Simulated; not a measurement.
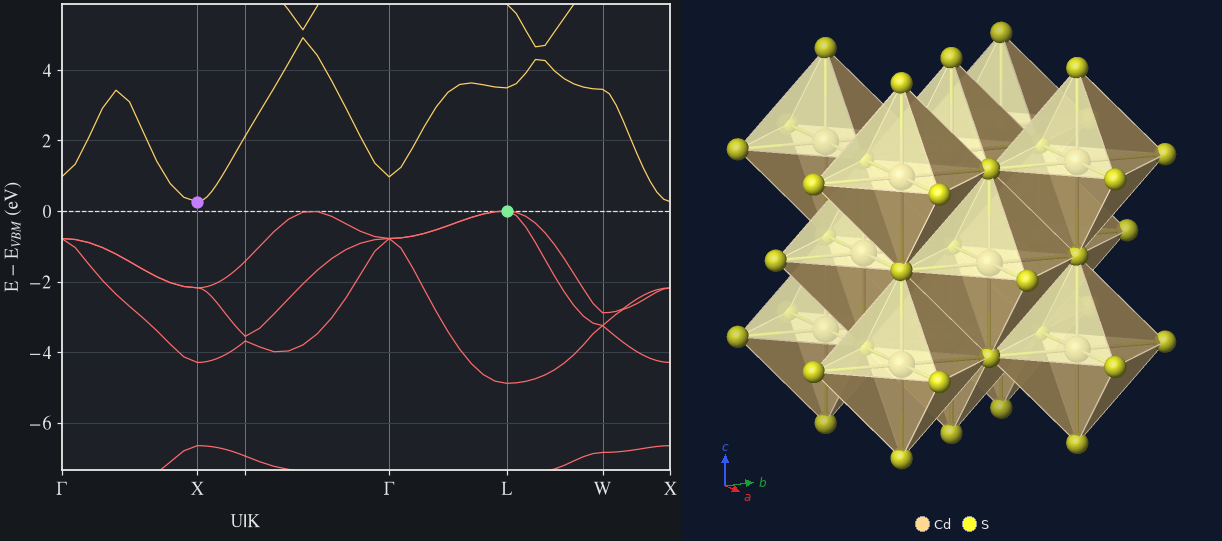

Band structure of rocksalt CdS, space group Fm-3m, 2 atoms in the primitive cell, relaxed with r2SCAN (cubic a = 5.454 Å), beside the structure. Method: PBE, built-in PAW set, no spin polarisation, no spin-orbit coupling, 8×8×8 k mesh, 420 eV cutoff, Fermi-Dirac smearing of 0.02 eV. Energies are counted from the top of the valence band.

The bands leave a gap. The gap along this path is 0.26 eV and indirect, from the valence-band top at L to the conduction-band bottom at X; the smallest direct gap is 1.75 eV, at Γ. Two bands meet at the valence-band top at L: it is doubly degenerate (spin aside). The top valence band spans 2.9 eV and the lowest conduction band 4.7 eV. The direct gaps are 2.44 eV at X, 3.49 eV at L and 6.33 eV at W.

LDA, GGA and most meta-GGA functionals understate gaps. The usual form of CdS is wurtzite or zincblende.

The PBE band structure behind this (2 atoms in its input) took 1.6 s of wall time on 2 threads of Arm Neoverse V1, with a peak memory of 0.29 GiB. The host was shared with other jobs. The program was a development build.
